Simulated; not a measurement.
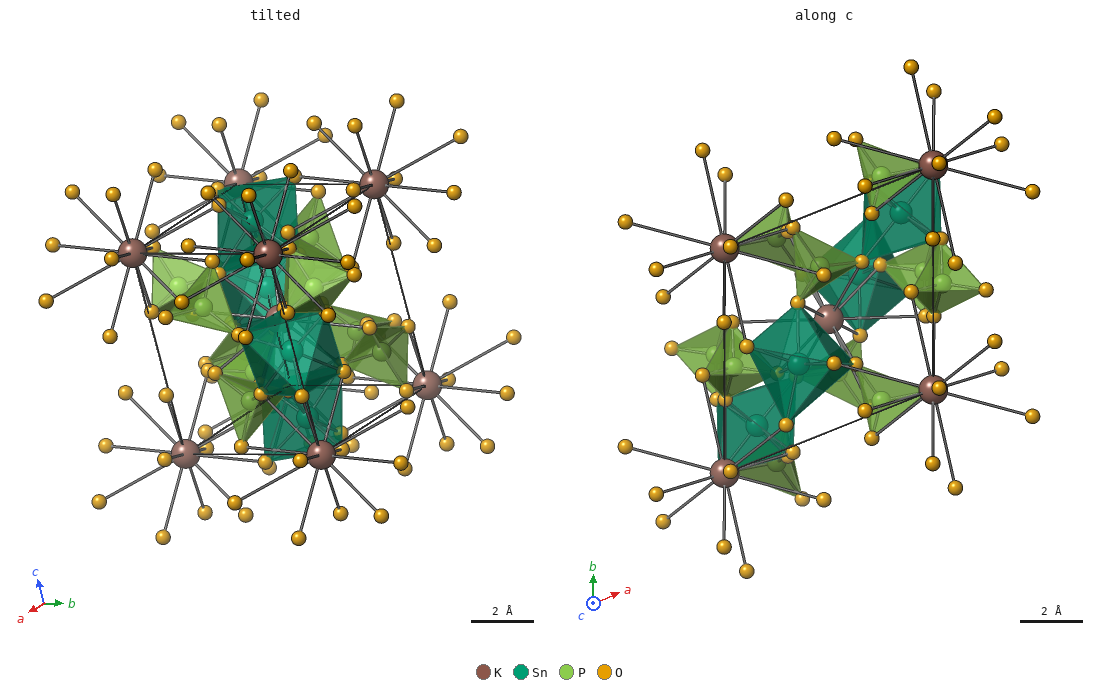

The image is a polyhedral drawing of a crystal, viewed slightly off an axis and along the c axis. Lines trace the edges of the unit cell. Some neighbours outside the box are added.

The box has a = 8.20 Å, b = 8.20 Å, c = 9.05 Å, α = 63.08°, β = 63.08°, γ = 60.00°.

The bonds drawn are K–O up to 3.50 Å, O–P up to 2.01 Å, O–Sn up to 2.57 Å (cut-off distances).

The composition is KSn$_{2}$P$_{3}$O$_{12}$.

Which of the Bravais lattices applies?

Answer. Rhombohedral (trigonal R) lattice; the crystal system is trigonal.

What lies around K?

Answer. Each K has twelve O at about 2.6 to 3.3 Å.

What are the polyhedra, and do they share corners, edges or faces?

Answer. The polyhedra are PO4 tetrahedra and SnO6 octahedra; they share corners.

It derives from a measured structure from the Crystallography Open Database. The cell was then strained or its atoms displaced on purpose. The atoms were relaxed in a fixed cell with DFT, PBE, plane-wave PAW, scalar-relativistic.

At this level of theory the cell isn't at rest (compressed, at 7 GPa), so its distances can differ from those at equilibrium, the more so the softer the solid.

Timing: the run behind this (36 atoms in its input) needed 44 s of wall time on 4 threads of Arm Neoverse V2. Launch command: `dft run input.yaml --threads 4 --pin off --max-ram 8192MiB --backend cpu --events-out ev --progress --plain --runs-dir out`. The host was shared, so the time is rough. The program was a development build.
